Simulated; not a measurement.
# Geometry relaxation of Al5Cu (part 2 of 2)

Continued. System: Al5Cu (6 atoms in the cell). Method: DFT PBE, scalar-relativistic, plane waves, PAW, no spin polarisation; cutoff 420 eV, 18×18×4 k-mesh, Gaussian smearing of 0.1 eV. The structure was made by a generator, so it may or may not be a known phase.

Geometry of the input (Å; fractional positions):
```
2.9433  -0.0000  0.0000
-1.4716  2.5490  0.0000
0.0000  0.0000  13.7328
Al 0.0000  0.0000  0.0000
Al 0.3333  0.6667  0.8242
Al 0.6667  0.3333  0.6493
Al 0.3333  0.6667  0.3507
Al 0.6667  0.3333  0.1758
Cu 0.0000  0.0000  0.5000
```

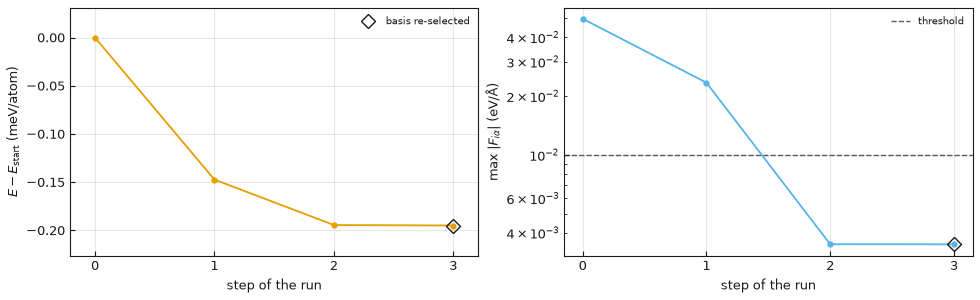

**Figure 1.** Progress of the relaxation, step by step (the first geometry is step 0 here and step 1 in the log). The energy falls by 0.2 meV per atom in 2 geometry steps. Largest force component: 0.05 eV/Å at the start, 0.0035 eV/Å at the end. The pressure goes from −6.56 to −6.46 GPa. The largest moves relative to the cell, 0.015 Å, are those of Al3 and Al4. Cu stays in place. Among the contacts that change: Al3–Cu6 2.663 → 2.648 Å, Cu6–Cu6 2.943 → 2.948 Å, Al1–Al1 2.943 → 2.948 Å. The space group stays P-3m1 (No. 164). A last SCF at the same geometry on a re-selected plane-wave basis shifts the energy by next to nothing (0.0 meV per atom). (Atoms are counted from 1 in the order of the input.)

```
basis re-selected at this cell: Δ(F+E_penalty+E_count) = -3.357e-6 eV, ΔP = -0.001 GPa vs the last step (what re-selecting the basis moved, of the pressure what is left beyond the Pulay correction that the steps carried, after the strain that the cell walked since its last selection, with what the two solves' SCF thresholds leave and, on support functions, any second-order correction that the steps lacked; it is no measure of the basis error at this ecutwfc). This SCF's stress stands 3.97e-2 GPa from its target on what of the cell is left free (relax.cell.stress_tol is 1.00e-1 GPa) and its largest allowed force component is 3.49e-3 eV/Å (relax.f_tol is 1.00e-2 eV/Å): within both
SCF converged after 6 iterations
Free energy (F): -9312.702616 eV
Harris-Foulkes:  -9312.702616 eV  (|F-HF|=5.28e-11)
Internal energy: -9312.689223 eV  (E = F + TS)
E sigma→0 (E₀):  -9312.695920 eV
Entropy (-TS):   -0.013393 eV (-2.232 meV/atom)
Fermi energy:    8.065622 eV
--- Per-component energies (eV) ---
  E_band       = -474.118340
  E_kinetic    = 406.491017
  E_local      = -11006.282108  (includes V_loc(G=0)·N_el)
  E_nonlocal   = 440.621734
  E_hartree    = 5205.688357
  E_xc         = -284.802074
  E_vxc        = -255.846860  (∫ρ·V_xc dr)
  E_paw        = -3999.322798  (= ΣΔE_a)
  E_vpaw       = -470.478784  (= ΣTr[D̂ρ^β])
  E_aug_tail   = 0.000277  (compensation charges beyond the density's cutoff)
  E_ewald      = -75.083628
  E_smearing   = -0.013393  (= −TS)
  E_closure    = 0.000000  (closes the sum)
  Σ components = -9312.702616   (vs F -9312.702616, Δ=0.00e0)
--- Forces (eV/Å), atoms counted from 1 ---
  atom   1  Al    -0.00000000     0.00000000     0.00000000
  atom   2  Al     0.00000000    -0.00000000    -0.00021976
  atom   3  Al    -0.00000000    -0.00000000     0.00349285
  atom   4  Al     0.00000000     0.00000000    -0.00349285
  atom   5  Al    -0.00000000     0.00000000     0.00021976
  atom   6  Cu    -0.00000000     0.00000000     0.00000000
  max |Σ_I F_I| component: 4.48e-18 eV/Å
--- Stress (GPa, compression-positive) ---
       -6.443018      -0.000000       0.000000
        0.000000      -6.443018      -0.000000
        0.000000      -0.000000      -6.502596
  P = ⅓ Tr σ = -6.4629 GPa (-64.629 kbar)
--- Band table (eV; the first three rows and the last of 138) ---
  k-point 0: bands = ["-104.9638", "-62.4306", "-62.2758", "-62.2758", "-2.3367", "-1.6683", "-1.3606", "0.6570", "1.0772", "3.9033", "4.5252", "4.9024", "4.9024", "5.1342", "5.1342", "5.6320", "9.8280", "10.6677", "16.2461", "16.9591", "18.2714", "18.2714", "18.2902"]
  k-point 1: bands = ["-104.9638", "-62.4306", "-62.2758", "-62.2758", "-2.2939", "-1.8777", "-1.0594", "0.1352", "1.6859", "3.4346", "4.4606", "4.9024", "4.9024", "5.1342", "5.1342", "6.2300", "8.8269", "11.7629", "14.9522", "18.2196", "18.2935", "18.2935", "18.2965"]
  k-point 2: bands = ["-104.9638", "-62.4306", "-62.2758", "-62.2758", "-2.2160", "-2.0431", "-0.6983", "-0.3191", "2.3753", "2.7388", "4.4431", "4.9024", "4.9024", "5.1342", "5.1342", "6.9866", "7.9359", "12.9529", "13.6989", "18.2970", "18.2970", "18.3285", "18.3285"]
  k-point 137: bands = ["-104.9627", "-62.4289", "-62.2854", "-62.2854", "4.0895", "4.0895", "4.2056", "4.3978", "4.3978", "5.1631", "5.2573", "5.2573", "5.7836", "5.7836", "5.9699", "6.6316", "6.7786", "6.7786", "7.3292", "7.8758", "7.8758", "9.7370", "10.2105"]
--- Relaxed structure (3 steps of the walk, 3 accepted, 1 SCFs on fresh bases) ---
  F+E_penalty+E_count = -9312.70261622 eV   max|allowed force component| = 3.493e-3 eV/Å   (the final SCF, on the basis selected at the relaxed cell)
  cell:  # Å, volume = 103.0282 Å³
    - [2.9478705347446894, -2.9949889557593274e-8, -8.458892389387279e-20]
    - [-1.4739352414349798, 2.5529307851314633, 1.6917784778772437e-19]
    - [-3.946745438263145e-19, 6.835963784004514e-19, 13.690170226582882]
  atoms:
    - { symbol: Al, position: [5.55640340297451e-34, 1.1045010658659167e-34, -5.26332327189572e-21] }
    - { symbol: Al, position: [0.3333333333333333, 0.6666666666666666, 0.8234237236163595] }
    - { symbol: Al, position: [0.6666666666666666, 0.33333333333333326, 0.648206962620045] }
    - { symbol: Al, position: [0.3333333333333333, 0.6666666666666666, 0.3517930373799551] }
    - { symbol: Al, position: [0.6666666666666666, 0.33333333333333326, 0.17657627638364057] }
    - { symbol: Cu, position: [1.567084222204458e-34, 9.62964972193618e-35, 0.49999999999999994] }
```

**Trajectory as extended XYZ (Å, eV, eV/Å), 4 frames, from step=1 to step=4**
```
6
Lattice="2.9433 0.0000 0.0000 -1.4716 2.5490 0.0000 0.0000 0.0000 13.7328" Properties=species:S:1:pos:R:3:forces:R:3 step=1 energy=-9312.70145 pressure_GPa=-6.56
Al    0.0000    0.0000    0.0000    0.0000   0.0000   0.0000
Al    0.0000    1.6993   11.3184    0.0000   0.0000  -0.0102
Al    1.4716    0.8497    8.9164    0.0000   0.0000  -0.0498
Al    0.0000    1.6993    4.8164    0.0000   0.0000   0.0498
Al    1.4716    0.8497    2.4144    0.0000   0.0000   0.0102
Cu    0.0000    0.0000    6.8664    0.0000   0.0000   0.0000
6
Lattice="2.9451 0.0000 0.0000 -1.4725 2.5505 0.0000 0.0000 0.0000 13.7163" Properties=species:S:1:pos:R:3:forces:R:3 step=2 energy=-9312.70233 pressure_GPa=-6.51
Al    0.0000    0.0000    0.0000    0.0000   0.0000   0.0000
Al    0.0000    1.7003   11.2970    0.0000   0.0000   0.0014
Al    1.4725    0.8502    8.8973    0.0000   0.0000  -0.0235
Al    0.0000    1.7003    4.8190    0.0000   0.0000   0.0235
Al    1.4725    0.8502    2.4194    0.0000   0.0000  -0.0014
Cu    0.0000    0.0000    6.8582    0.0000   0.0000   0.0000
6
Lattice="2.9479 0.0000 0.0000 -1.4739 2.5529 0.0000 0.0000 0.0000 13.6902" Properties=species:S:1:pos:R:3:forces:R:3 step=3 energy=-9312.70261 pressure_GPa=-6.46
Al    0.0000    0.0000    0.0000    0.0000   0.0000   0.0000
Al    0.0000    1.7020   11.2728    0.0000   0.0000  -0.0002
Al    1.4739    0.8510    8.8741    0.0000   0.0000   0.0035
Al    0.0000    1.7020    4.8161    0.0000   0.0000  -0.0035
Al    1.4739    0.8510    2.4174    0.0000   0.0000   0.0002
Cu    0.0000    0.0000    6.8451    0.0000   0.0000   0.0000
6
Lattice="2.9479 0.0000 0.0000 -1.4739 2.5529 0.0000 0.0000 0.0000 13.6902" Properties=species:S:1:pos:R:3:forces:R:3 step=4 energy=-9312.70262 pressure_GPa=-6.46
Al    0.0000    0.0000    0.0000    0.0000   0.0000   0.0000
Al    0.0000    1.7020   11.2728    0.0000   0.0000  -0.0002
Al    1.4739    0.8510    8.8741    0.0000   0.0000   0.0035
Al    0.0000    1.7020    4.8161    0.0000   0.0000  -0.0035
Al    1.4739    0.8510    2.4174    0.0000   0.0000   0.0002
Cu    0.0000    0.0000    6.8451    0.0000   0.0000   0.0000
```

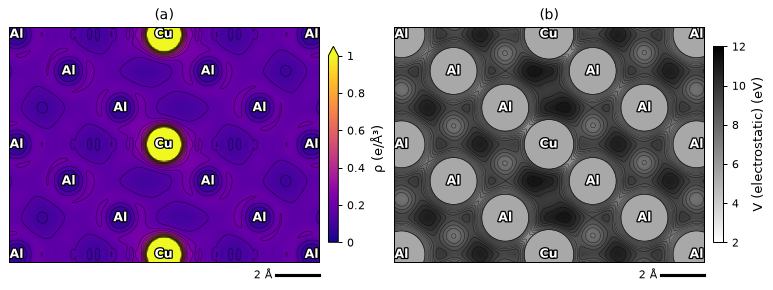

**Figure 2.** (a) valence electron density; (b) electrostatic potential energy of an electron on the (110) plane of the conventional cell. Grey discs, where drawn, cover atomic cores. Al–Cu (2.65 Å): the density is about 0.24 e/Å³ at the midpoint. Al–Al (2.94 Å): ρ is about 0.19 e/Å³ halfway. Away from the nuclei the density in this plane falls to 0.08 e/Å³ at its lowest. Outside the cores the potential energy rises away from the atoms and is highest about 1.8 Å from the nearest atoms; outside the discs it spans about 8 eV, and its zero is arbitrary. In a PAW calculation such maps are meaningful between the atoms, not at the nuclei.

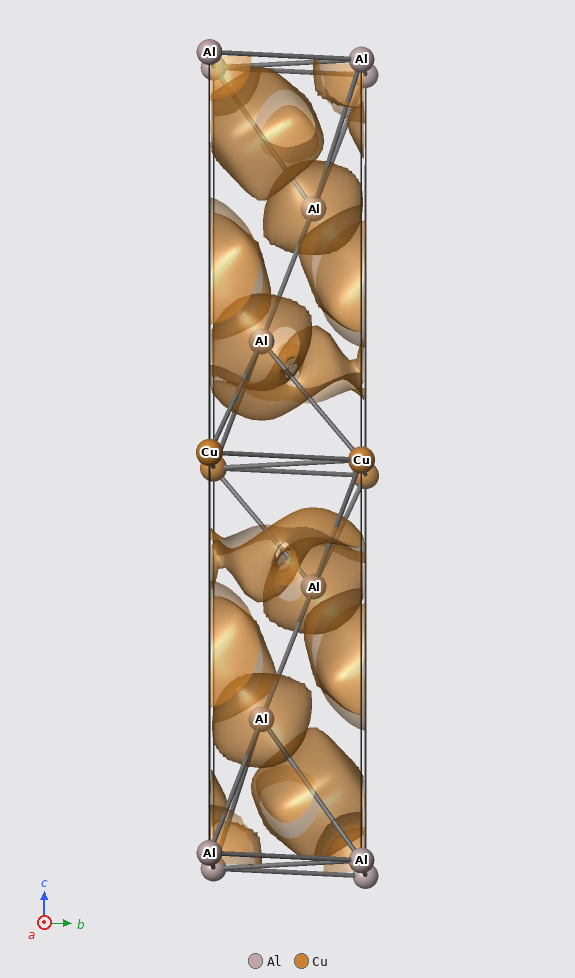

**Figure 3.** Isosurface of the ELF at 0.5 (orange), seen at an oblique angle. Only the valence region is drawn (cores and ρ < 0.01 e/Å³ removed). Sticks mark near contacts. The outline is the cell set on symmetry axes. Values along some short contacts: Al–Cu (2.65 Å): the ELF is about 0.45 at the midpoint (nearly free electrons, as in a simple metal). Al–Al (2.94 Å): the ELF is about 0.65 at the midpoint (nearly free electrons, as in a simple metal).

The PBE fixed-volume relaxation behind this (6 atoms in its input) needed 21 s of wall time on 4 threads of Arm Neoverse V2, with a peak memory of 0.6 GiB. The command was `dft run input.yaml --threads 4 --pin off --max-ram 8192MiB --backend cpu --events-out ev --progress --plain --runs-dir out`. The host was shared with other jobs. The program was a development build.
